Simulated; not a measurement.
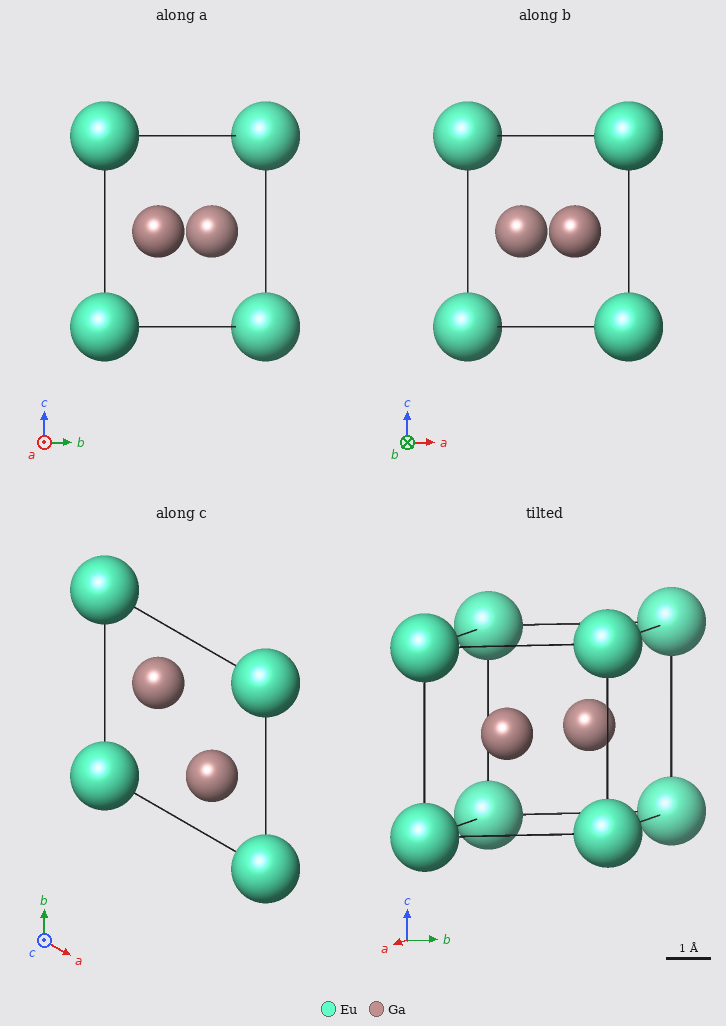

Spheres-only drawing of the structure, looking along the a axis, along the b axis, along the c axis and slightly off an axis. Lines trace the edges of the conventional unit cell.

Lattice parameters: a = 4.3217 Å, b = 4.3217 Å, c = 4.4409 Å, α = 90.000°, β = 90.000°, γ = 120.000°.

Question: Express the structure as a CIF with its space group and independent sites.

Answer:
```cif
data_structure
_symmetry_space_group_name_H-M 'P 6/m m m'
_symmetry_Int_Tables_number 191
_cell_length_a 4.3217
_cell_length_b 4.3217
_cell_length_c 4.4409
_cell_angle_alpha 90.000
_cell_angle_beta 90.000
_cell_angle_gamma 120.000
_cell_volume 71.83
loop_
_atom_site_label
_atom_site_type_symbol
_atom_site_symmetry_multiplicity
_atom_site_Wyckoff_symbol
_atom_site_fract_x
_atom_site_fract_y
_atom_site_fract_z
_atom_site_occupancy
Eu1 Eu 1 a 0.0000 0.0000 0.0000 1
Ga1 Ga 2 d 0.3333 0.6667 0.5000 1
```

Starting structure: a structure type known for this compound. Earlier steps of the study, as a rule a relaxation of our own, may have changed the cell and positions, so they can lie some per cent off the listed ones. It was run through an electronic-structure code as a DFT input.

The PBE single point behind this (6 atoms in its input) took 70 s on 2 threads of Arm Neoverse V2, with a peak memory of 0.97 GiB. Launch command: `dft run input.yaml --threads 2 --pin off --max-ram 2662MiB --backend cpu --events-out ev --progress --plain --runs-dir out`. The host was shared, and the program was a development build.
